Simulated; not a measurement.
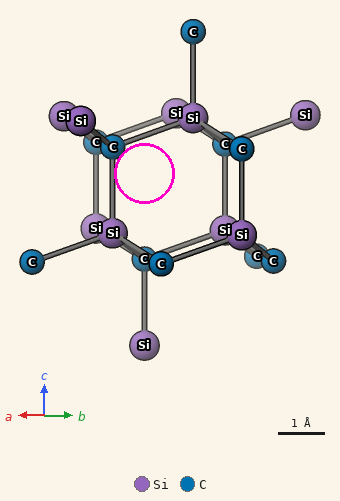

Perfect SiC. Style: ball-and-stick. Shown: the atoms within 3.8 Å of one point, from a free direction.

Level of theory: DFT, PBEsol, PAW, plane waves. Settings: plane-wave cutoff 420 eV; k-point mesh 1 × 1 × 1; mesh shifted by (0.25, 0.25, 0.25); collinear spin. Fermi-Dirac smearing of 0.01 eV. A uniform background neutralises the charged cell. The axes drawn are those of the host's conventional cell.

An extra carbon atom is put between the host's atoms (an interstitial) at the ringed place, in charge state +2. The supercell has 192 sites, and the atoms are relaxed at the host's cell.

Q: Predict the relaxed surroundings of the defect.

A: The C atom starts at a place that has, in the undisturbed host, about 4 C at 1.88 to 1.89 Å, 6 Si at 2.18 Å around it and ends with 3 C at 1.63 Å. Of the host's atoms, a carbon atom moves furthest from its site, by 0.21 Å. The C atom itself moves about 0.85 Å from where it was put, the exact value depending on how a shift of the host is counted. The cell ends without a net magnetic moment.

The relaxed defect, seen from the same direction:

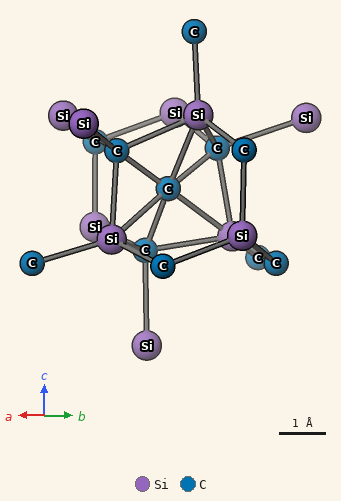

Limits of the set-up: the cell is charged, on a uniform background, and energies carry no finite-size correction.

Run time: the PBEsol relaxation behind this (193 atoms in its input) needed 21 s on one NVIDIA GB200 GPU, with 8 threads of Arm Neoverse V2. Command: `dft run in.yaml --threads 8 --pin off --max-ram 118750MiB --runs-dir r --events-out ev --progress --plain --backend cuda --devices 0, --max-vram 170GiB`. The machine was shared, so the time is rough. The program was a development build.
